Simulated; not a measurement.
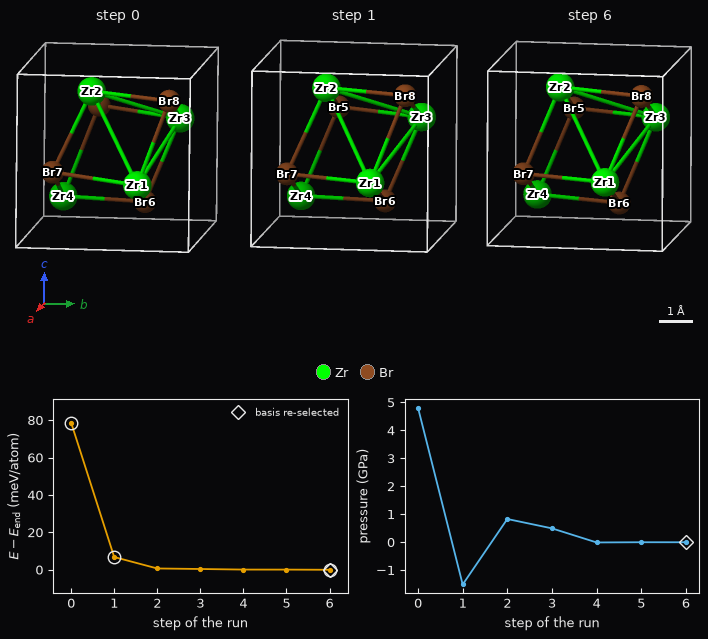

Frames of a relaxation of solid ZrBr (built on the FeSi-198 type type), marked on the history of the run. Style: ball-and-stick. Shown: the cell of the calculation, from a free direction.

Case: shaken.

These are results of DFT, PBEsol, plane waves, PAW, not measurements. Set-up: plane-wave cutoff 420 eV; k-point mesh 4 × 4 × 4; occupations fermi dirac; smearing width 0.05 eV; no spin polarisation; cell and atoms relaxed; force threshold 0.01 eV/Å; at most 120 steps.

What happens along the run?

Answer. The largest move relative to the cell is that of Zr1, 0.20 Å along [2 −2 1]. Largest moves by element: Zr 0.20 Å, Br 0.20 Å. The volume changes by +2.8 %, with a 5.365 → 5.393 Å (+0.5 %), b 5.395 → 5.468 Å (+1.3 %), c 5.410 → 5.460 Å (+0.9 %), α 89.4° → 90.0°, β 91.4° → 90.0°, γ 89.8° → 90.0°. Among the contacts that change: Zr2–Br5 2.548 → 2.905 Å, Zr1–Br5 3.088 → 2.768 Å, Zr2–Zr3 3.058 → 3.343 Å, Zr4–Br5 2.748 → 2.947 Å. The space group (tolerance 0.01 Å) goes from P1 (No. 1) to P2_12_12_1 (No. 19). The energy falls by 78.7 meV per atom in 5 accepted moves (6 points after the start). The largest force component goes from 1.5 to 0.0008 eV/Å. The pressure goes from 4.81 to 0.00 GPa. At 1 point the geometry stayed and the basis and grid were re-selected for the new cell (energy shift of 0.1 meV per atom at most each time). Energy changes below include the shifts from bases selected anew. From step 0 to 1: Br8 moves most (0.20 Å), volume +4.6 %, energy −71.9 meV per atom. From step 1 to 6: Br6 moves most (0.08 Å), volume −1.6 %, energy −6.8 meV per atom.

Timing: the PBEsol relaxation behind this (8 atoms in its input) took 47 s on 4 threads of Arm Neoverse V1, with a peak memory of 0.56 GiB. The command was `dft run input.yaml --threads 4 --pin off --max-ram 4608MiB --backend cpu --events-out ev --progress --plain --runs-dir out`. The host was shared, and the program was a development build.
